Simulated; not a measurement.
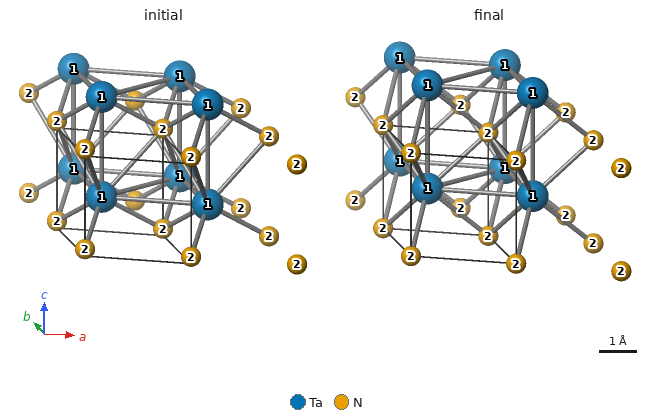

The structure of solid TaN (a generated structure, set up in P3m1) (coarse preliminary run) before (left) and after (right) a relaxation, at one scale.

Style: ball-and-stick. Shown: the cell of the calculation, repeated 2 × 2 × 2 with one cell outlined, slightly off an axis.

Level of theory: DFT PBE, scalar-relativistic, plane waves, PAW.

Input file:
```yaml
crystal:
  lattice:
    - [2.97632416, 0.0, 0.0]
    - [-1.48816208, 2.57757233, 0.0]
    - [0.0, 0.0, 2.80778405]
  atoms:
    - { symbol: Ta, position: [0.33333333, 0.66666667, 0.43062782] }
    - { symbol: "N", position: [0.0, 0.0, 0.06937218] }
basis:
  ecutwfc: 420
kpoints:
  mp_grid: { grid: [6, 6, 6] }
hamiltonian:
  xc: pbe
scf:
  occupations: { method: gaussian, width: 0.1 }
  lower_state_search: "off"
output:
  forces: true
  stress: true
  eigenvalues: true
relax:
  adjacent_minimum: "off"
  f_tol: 0.04
  max_steps: 70
  cell: { stress_tol: 0.4 }
```

Run as
```bash
dft run input.yaml --threads 1 --pin off --max-ram 2048MiB --backend cpu --events-out ev --progress --plain --runs-dir out
```

### What changed between the two?

Over 4 accepted moves (5 points after the start) the energy falls by 639 meV per atom. Largest force component: 6.3 eV/Å at the start, 0.00018 eV/Å at the end. The pressure goes from 37.01 to −0.01 GPa. The SCF was repeated once at an unchanged geometry on a basis and grid sized afresh for the cell, which shifted the energy by 0.7 meV per atom at most. The largest moves relative to the cell, 0.20 Å, are those of Ta1 and N2. Ta1 goes along +c. By element the largest moves are Ta 0.20 Å, N 0.20 Å. The drawn cell changes as follows: a = b 2.976 → 2.951 Å (−0.8 %), c 2.808 → 2.896 Å (+3.1 %); the volume changes by +1.4 %. Some distances before and after: Ta1–N2 2.484 → 2.236 Å, Ta1–N2 (another image) 1.995 → 2.236 Å, Ta1–Ta1 2.808 → 2.896 Å, Ta1–Ta1 (another image) 2.976 → 2.951 Å. Among the angles between lasting bonds that change: Ta1–N2–Ta1 96.5° → 82.6°, Ta1–N2–Ta1 73.6° → 82.6°, Ta1–N2–Ta1 76.8° → 80.7°. The space group (tolerance 0.01 Å) goes from P3m1 (No. 156) to P-6m2 (No. 187). The run took 4.4 s on 1 thread of Intel(R) Xeon(R) 6975P-C (Granite Rapids), with other jobs on the host, peak memory 0.43 GiB.

Limits of the set-up: the k-point mesh is coarse for a cell with partly filled bands.
